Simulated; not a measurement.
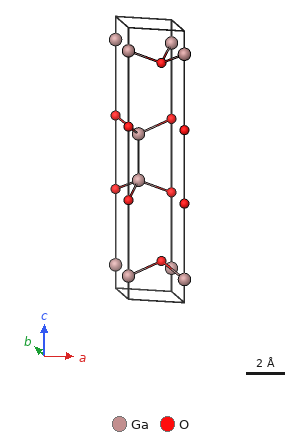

Normal modes of solid GaO (a generated structure), space group P-6m2 (No. 187), at the zone centre. Style: ball-and-stick. Shown: the cell of the calculation, slightly off an axis.

All numbers below come from an electronic-structure code, DFT PBE, scalar-relativistic, plane waves, PAW. (plane-wave cutoff 420 eV; k-point mesh 12 × 12 × 2; occupations fixed; no spin polarisation)

Frequencies are those without the non-analytic (LO–TO) term.

Q: List the optical modes.

A: The calculation's cell holds 8 atoms, so there are 21 optical modes, in 11 levels when close ones are counted together. The lowest is so near zero that its sign isn't certain.

| level | symmetry | frequency (cm⁻¹) | activity |
| --- | --- | --- | --- |
| 1 | E′ | 11 | infrared- and Raman-active |
| 2 | A₂″ | 14 | infrared-active |
| 3 | E″ | 75 | Raman-active |
| 4 | E″ | 75 | Raman-active |
| 5 | A₁′ | 196 | Raman-active |
| 6 | A₁′ | 197 | Raman-active |
| 7 | A₂″ | 417 | infrared-active |
| 8 | 8-fold | 452 | not assigned |
| 9 | A₂″ | 477 | infrared-active |
| 10 | A₁′ | 489 | Raman-active |
| 11 | A₁′ | 490 | Raman-active |

The displacement patterns (one member of each degenerate set), 6 of the levels:

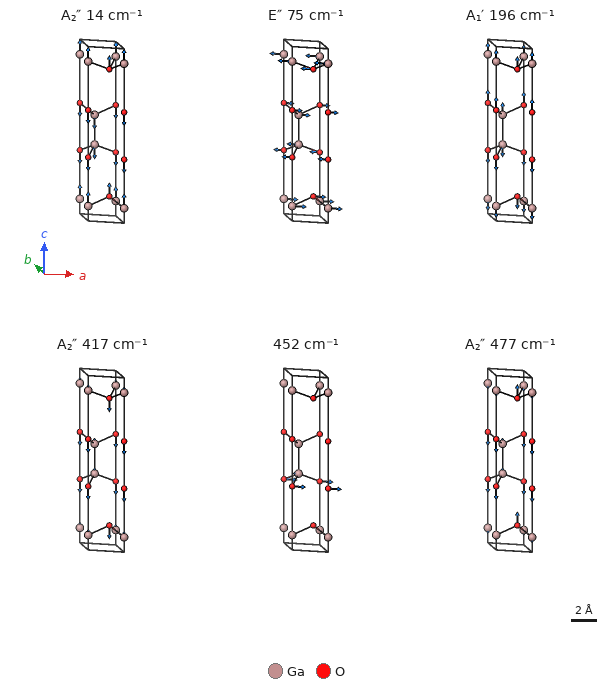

Limits of the set-up: without a dispersion correction the spacing of layers or molecules that only dispersion holds together is unreliable.

Time and hardware: a run of the PBE phonon calculation behind this took 3.8 min (wall time) on 2 threads of Intel Xeon 6975P-C (Granite Rapids), with a peak memory of 2.2 GiB. The command was `dft run input.yaml --threads 2 --pin off --max-ram 6144MiB --backend cpu --events-out ev --progress --plain --runs-dir out`. The host was shared with other jobs. The program was a development build.
